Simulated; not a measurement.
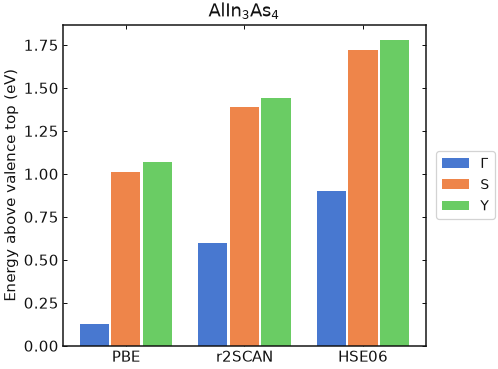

Lowest conduction level at each named k point, counted from the valence-band top at Γ, by several methods on one cell of AlIn₃As₄ (ordered alloy on zincblende lattice), space group Pmm2 (No. 25), 8 atoms in the cell, relaxed with r2SCAN; a = 4.24 Å, b = 8.48 Å, c = 5.99 Å, α = 90.00°, β = 90.00°, γ = 90.00°. All runs are without spin-orbit coupling and carry no moments. In reduced coordinates of the cell that was run, S is (−0.5, 0, −0.5) and Y is (0, 0, −0.5).

Q: Does HSE06 shift these levels rigidly from PBE?

A: The shifts are +0.77 eV at Γ, +0.71 eV at S and +0.71 eV at Y, and at points that aren't plotted +0.66 eV (Z), +0.73 eV (T), +0.57 eV (X), +0.70 eV (U) and +0.78 eV (R): over the named points that both runs hold, a spread of 0.21 eV on a mean of 0.70 eV, so one shift describes them only roughly.

Q: How do the methods rank at Γ?

A: From low to high: PBE 0.13, r2SCAN 0.60, HSE06 0.90 eV.

Q: Do the methods agree on which of these conduction levels is lowest?

A: Yes: all put it at Γ.

```
method  program  Γ (eV)  S (eV)  Y (eV)
   PBE  unnamed    0.13    1.01    1.07
r2SCAN  unnamed    0.60    1.39    1.44
 HSE06  unnamed    0.90    1.72    1.78
```

Settings. PBE: built-in PAW set, 6×4×4 k mesh, 420 eV cutoff, Fermi-Dirac smearing of 0.02 eV. r2SCAN: built-in PAW set, 6×4×4 k mesh, 500 eV cutoff, Fermi-Dirac smearing of 0.02 eV. HSE06: built-in PAW set, 4×2×4 k mesh, 420 eV cutoff, Fermi-Dirac smearing of 0.02 eV.

Spin-orbit coupling is left out, which matters for In and As. The cell was built by a generator and needn't be a form met in nature. LDA, GGA and most meta-GGA functionals understate gaps. r2SCAN and HSE06: the PAW data sets were made with another functional. HSE06: the k mesh is thin for exact exchange. In reduced coordinates of the cell that was run, Z is (0, −0.5, 0), T is (0, −0.5, −0.5), X is (−0.5, 0, 0), U is (−0.5, −0.5, 0) and R is (−0.5, −0.5, −0.5).

Wall-clock times with 8 atoms in the input: r2SCAN single point, 23 s; PBE band structure, 24 s; HSE06 single point, 3 min. They ran on 4 threads of Arm Neoverse V2. Launch command: `dft run input.yaml --threads 4 --pin off --max-ram 6451MiB --backend cpu --events-out ev --progress --plain --runs-dir out`. Each time covers all that its run computed. The hosts were shared with other jobs. The program was a development build.
